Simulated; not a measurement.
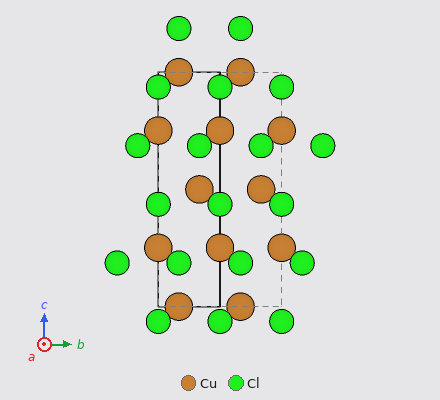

The structure, seen along [100]; the drawing may span several cells.

Given this structure, coordinates from a relaxation with DFT PBEsol, scalar-relativistic, plane waves, PAW; the starting structure was generated, so it need not be a known form of this composition, written in its standard cell:

Space group P6_3mc (No. 186). a = 3.731 Å, b = 3.731 Å, c = 12.281 Å, α = 90.00°, β = 90.00°, γ = 120.00°
```tsv
atom	site	symmetry	x	y	z
Cu	2b	3m.	0.6667	0.3333	0.0002
Cl	2b	3m.	0.6667	0.3333	0.1866
Cu	2a	3m.	0.0000	0.0000	0.2513
Cl	2a	3m.	0.0000	0.0000	0.4369
```

Q: Predict the [100] zone-axis pattern (120 kV, kinematic, B = 0.5 Å²).

A: The spots form a rectangular net whose two shortest vectors correspond to d = 12.28 Å and 3.23 Å, 90.0° apart. They are 0 0 1 (itself extinct) and 0 1 0. The pattern has symmetry 2mm. A screw axis and a glide plane both extinguish reflections such as 0 0 1, 0 0 3, 0 0 5; reflections such as 0 3 -5, 0 3 -7, 0 3 -9 are allowed by the space group but vanish because the atoms sit on special positions; reflections such as 0 0 2, 0 0 6, 0 1 -8 are allowed by the space group alone, but for these atoms absent or too weak to see.

Strongest reflections with d > 1.12 Å, one of each family (|F|² from tabulated Gaussian fits of the electron scattering factors, times a small damping for the curvature of the Ewald sphere):

| hkl | d (Å) | I (strongest = 100) |
| --- | --- | --- |
| 0 0 4 | 3.070 | 100 |
| 0 1 6 | 1.729 | 39 |
| 0 1 1 | 3.125 | 28 |
| 0 1 5 | 1.955 | 18 |
| 0 2 6 | 1.268 | 18 |
| 0 1 2 | 2.860 | 17 |

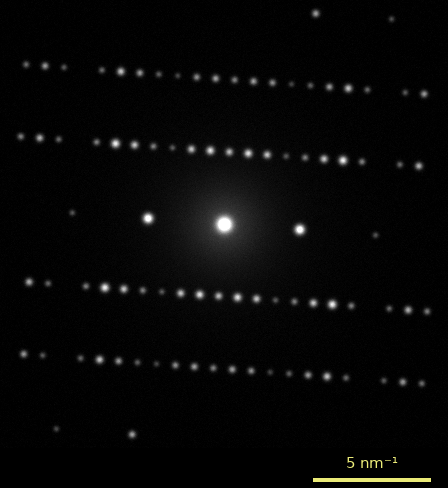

Calculated pattern, seen from the source side with [100] pointing towards the source.

Cost: the PBEsol cell relaxation behind this (8 atoms in its input) took 2.4 min of wall time on 2 threads of AMD EPYC 7R43 (Zen 3), with a peak memory of 0.66 GiB. The command was `dft run input.yaml --threads 2 --pin off --max-ram 4096MiB --backend cpu --events-out ev --progress --plain --runs-dir out`. The host was shared, and the program was a development build.
